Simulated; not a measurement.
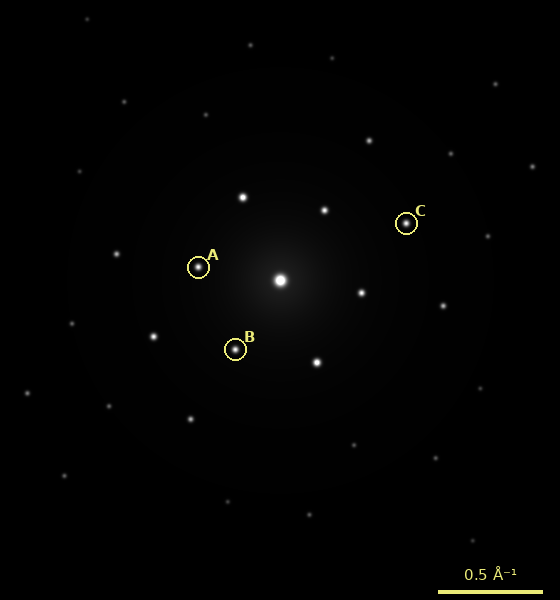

Computed electron diffraction pattern, 80 kV, single scattering only, B = 0.5 Å². The zone axis points towards the electron source and the pattern is seen from the source side.

Crystal: Li, space group P6_3/mmc (No. 194), a = 2.997 Å, c = 9.760 Å (hexagonal axes). Structure: the geometry relaxed with DFT, LDA (PW92), plane waves (420 eV) with PAW, scalar-relativistic; the starting structure was generated, so it need not be a known form of this composition.

Spot A is indexed 0 -1 1 and spot B 1 -1 -1.

### Give hkl for C.

C = −A − B = -1 2 0 (d = 1.499 Å).

### Give [uvw].

The cross product of A and B is parallel to [211]; every spot obeys hu + kv + lw = 0.

The run behind this (4 atoms in its input) took 2.4 s of wall time on 2 threads of Intel Xeon Platinum 8488C (Sapphire Rapids). The host was shared, so the time is rough. The program was a development build.
